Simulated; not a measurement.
Consider LaYb3Ir8.

Input

```
crystal:
  lattice:
    - [0.0, -3.798768293, 3.798768293]
    - [0.0, 3.798768293, 3.798768293]
    - [-7.597536586, 0.0, 0.0]
  atoms:
    - { symbol: Yb, position: [-0.0019762184, 0.5048657133, 0.2485379198], spin: 1.0 }
    - { symbol: La, position: [0.4956783607, -0.0012414667, 0.7487551678] }
    - { symbol: Yb, position: [-0.0047409716, 0.0038695524, 0.500284345], spin: 1.0 }
    - { symbol: Yb, position: [0.4953047295, 0.5058504314, -0.001893335], spin: 1.0 }
    - { symbol: Ir, position: [0.0036534204, 0.2496933367, 0.8787055049] }
    - { symbol: Ir, position: [0.4976749493, 0.741326349, 0.3721055634] }
    - { symbol: Ir, position: [-0.004492389, 0.7496456675, 0.8746673027] }
    - { symbol: Ir, position: [0.5017810691, 0.246867753, 0.3793438708] }
    - { symbol: Ir, position: [0.2493190855, 0.4987425859, 0.6283202454] }
    - { symbol: Ir, position: [0.7558847978, 0.0022300365, 0.1298118209] }
    - { symbol: Ir, position: [0.749138135, 0.4941992811, 0.624511295] }
    - { symbol: Ir, position: [0.2508090591, -0.0037550019, 0.1288791087] }
basis:
  ecutwfc: 420
kpoints:
  mp_grid: { grid: [4, 4, 4] }
hamiltonian:
  xc: pbe
scf:
  occupations: { method: gaussian, width: 0.05 }
  lower_state_search: "off"
output:
  forces: true
  stress: true
  eigenvalues: true
  populations: true
  hubbard: { sites: [{ species: Yb, l: f }] }
  write_density: true
  write_potential: true
  elf: true
  volumetric_format: npy
magnetization:
  spin_polarized: true
relax:
  adjacent_minimum: "off"
  f_tol: 0.03
  max_steps: 45
  cell: { stress_tol: 0.2 }
checkpoint:
  read: start.run
  write: ck
  compress: false
  write_wavefunctions: false
  write_every: 100000
```

Command:

```sh
dft run input.yaml --threads 8 --pin off --max-ram 14336MiB --backend cpu --events-out ev --progress --plain --runs-dir out
```

The fields are those of the relaxed geometry.

Built by placing these elements on a known structure type; no Hubbard U on the f states and no spin–orbit coupling; the program warned that a starting moment wasn't kept; spin-polarised, but the moments vanished.

Level of theory: DFT PBE, scalar-relativistic, plane waves, PAW.

Predict the valence pseudo-density and electron localisation function between the atoms.

La–Ir (3.20 Å): ρ is about 0.2 e/Å³ halfway; the ELF is about 0.20 at the midpoint (no shared electron pair shows on this line).
La–Yb (3.30 Å): ρ at the midpoint is about 0.1 e/Å³; the ELF is about 0.05 at the midpoint (no localised pair shows between them).

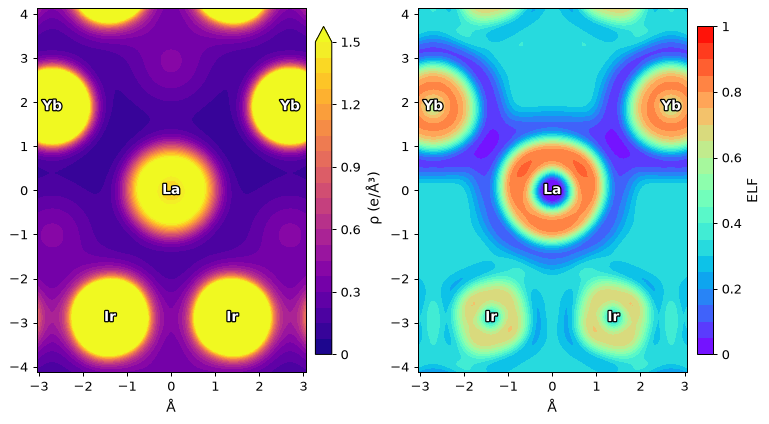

Computed valence pseudo-density and electron localisation function on the (100) plane of the calculation cell, in this order. 

The density is the valence pseudo-density of a PAW calculation; it isn't the true density close to the nuclei.

Run time: the PBE cell relaxation behind this (12 atoms in its input) needed 8.4 min (wall time) on 8 threads of Arm Neoverse V1, with a peak memory of 2.5 GiB. The host was shared, and the program was a development build.
